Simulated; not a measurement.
**TiGe₂: density, localisation and related maps**

The calculation's input:

```
crystal:
  lattice:
    - [2.2311210152, 1.2881383187, 3.4236713438]
    - [-2.2311210152, 1.2881383187, 3.4236713438]
    - [0.0, -2.5762766374, 3.4236713438]
  atoms:
    - { symbol: Ti, position: [0.0, 0.0, 0.0], spin: 0.52 }
    - { symbol: Ge, position: [0.2603376893, 0.2603376893, 0.2603376893] }
    - { symbol: Ge, position: [0.7396623107, 0.7396623107, 0.7396623107] }
basis:
  ecutwfc: 420
kpoints:
  mp_grid: { grid: [12, 12, 12] }
hamiltonian:
  xc: pbe
scf:
  occupations: { method: gaussian, width: 0.1 }
output:
  forces: true
  stress: true
  eigenvalues: true
  populations: true
  write_density: true
  write_potential: true
  elf: true
  volumetric_format: npy
magnetization:
  spin_polarized: true
relax:
  adjacent_minimum: "off"
  f_tol: 0.01
  max_steps: 80
  cell: { stress_tol: 0.05 }
```

Run with:

```sh
dft run input.yaml --threads 1 --pin off --max-ram 2560MiB --backend cpu --events-out ev --progress --plain --runs-dir out
```

Below, planes, directions and counts refer to the conventional cell (a = 4.40 Å, b = 4.40 Å, c = 10.59 Å, α = 90.00°, β = 90.00°, γ = 120.00°).

The fields are those of the relaxed geometry.

Space group R-3m; a structure generated by program, which may or may not match a known phase; spin-polarised.

All numbers below come from DFT PBE, scalar-relativistic, plane waves, PAW.

The density is the valence pseudo-density of a PAW calculation; it isn't the true density close to the nuclei.

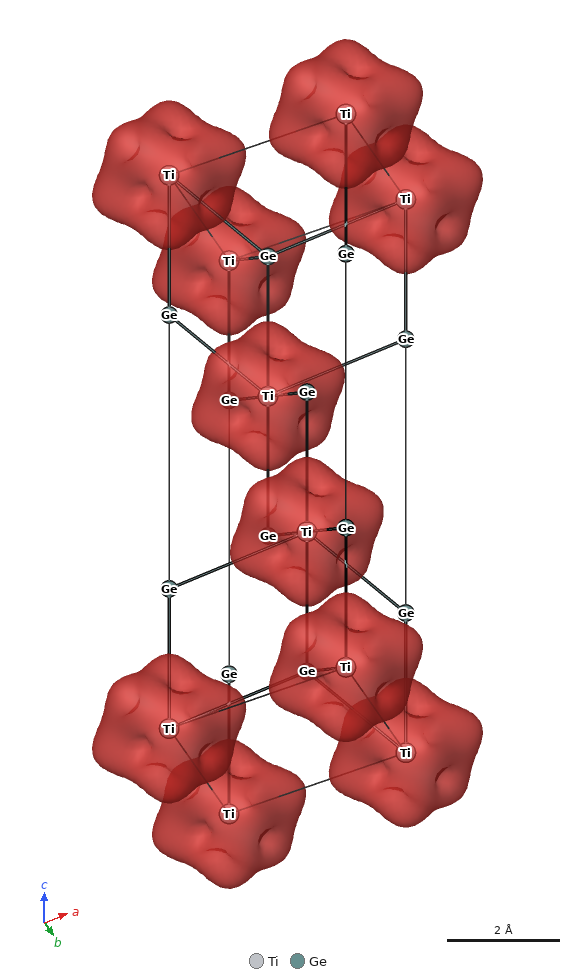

Figure 1. Isosurfaces of the magnetisation density (up minus down) at +0.015 (red) and −0.015 e/Å³ (blue), seen at an oblique angle. Sticks mark near contacts.

> Where is the spin, and how is it ordered?

The spin density sits on Ti: +0.4 μB (×3) in one cell of 9 atoms: parallel moments, as they must be, since the calculation's own cell holds one magnetic site. The cell of the calculation (3 atoms) carries 0.5 μB of net spin moment. Only one sign reaches the isovalue.

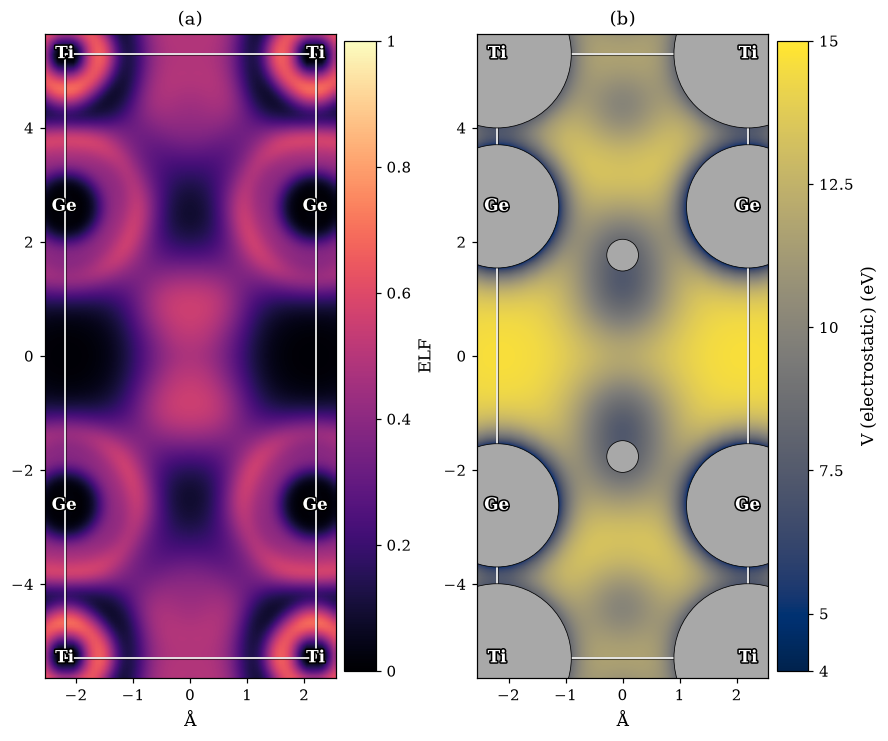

Figure 2. (a) electron localisation function; (b) electrostatic potential energy of an electron on the (100) plane of the conventional cell. Grey discs cover the atomic cores in the potential map.

> Interpret the plot.

Atoms in the plane: Ti and Ge. Ti–Ge (2.67 Å): the ELF is about 0.45 at the midpoint. The features right at Ti lie inside the PAW spheres, where the map follows smoothed inner orbitals and isn't to be read closely. Outside the cores the potential energy rises away from the atoms and is highest about 2.6 Å from the nearest atoms; its zero is arbitrary.

> Metal or insulator at this level of theory?

It has no gap at the Fermi level in this calculation.

The PBE cell relaxation behind this (3 atoms in its input) took 5.2 min (wall time) on one thread of Arm Neoverse V1, with a peak memory of 0.68 GiB. The host was shared with other jobs. The program was a development build.
